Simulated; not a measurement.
System: CsCl-type BaO, space group Pm-3m, 2 atoms in the cell, relaxed with r2SCAN; cubic a = 3.319 Å. Starting point: PBE, built-in PAW set, no spin polarisation, no spin-orbit coupling, 4×4×4 k mesh, 420 eV cutoff, fixed occupations. Many-body step: G0W0 with empty bands 109, screening cutoff 120 eV and frequency treatment contour deformation.

In PBE the smallest gap over these k points is 1.86 eV, with direct gaps of 1.86 eV at Γ, 2.65 eV at (0.00, 0.00, 0.25) and 3.69 eV at M.

**What does G0W0 give?**

Over the k points that were corrected, the smallest gap goes from 1.86 eV in PBE (direct at Γ) to 2.83 eV in G0W0 (direct at Γ), a change of +0.97 eV (+53 %). Counted from the valence top, the lowest empty level moves by +0.97 eV at Γ, +1.02 eV at (0.00, 0.00, 0.25) and +1.03 eV at M; over the 5 points that were corrected the shifts run from +0.97 to +1.22 eV: a spread of 0.25 eV on a mean of 1.08 eV, so one scissor shift describes this level only roughly. The quasiparticle weight (renormalisation factor) lies between 0.72 and 0.82 for the top filled and first empty levels.

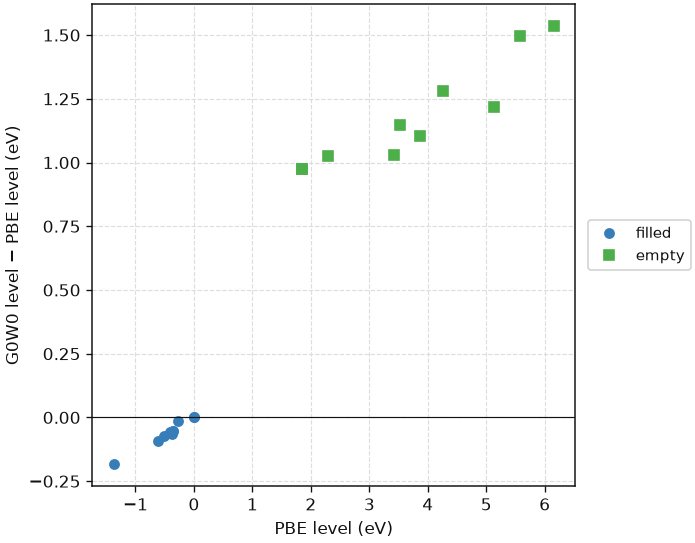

Change of each level from PBE to G0W0 against its PBE energy, both sets counted from their own valence top.

| k point | PBE direct gap (eV) | G0W0 direct gap (eV) |
| --- | --- | --- |
| Γ | 1.86 | 2.83 |
| (0.00, 0.00, 0.25) | 2.65 | 3.73 |
| M | 3.69 | 4.73 |

The k mesh is coarse (spacing up to 0.47 Å⁻¹), so the values aren't converged. Spin-orbit coupling is left out, which matters for Ba. The usual form of BaO is rocksalt. Bands, cutoffs and mesh are finite, so these values aren't at the basis limit.

Time and hardware: the run behind this (2 atoms in its input) took 35 s of wall time on 2 threads (processor not recorded). The command was `dft run input.yaml --threads 2 --pin off --max-ram 2211MiB --backend cpu --events-out ev --progress --plain --runs-dir out`. The program was a development build.
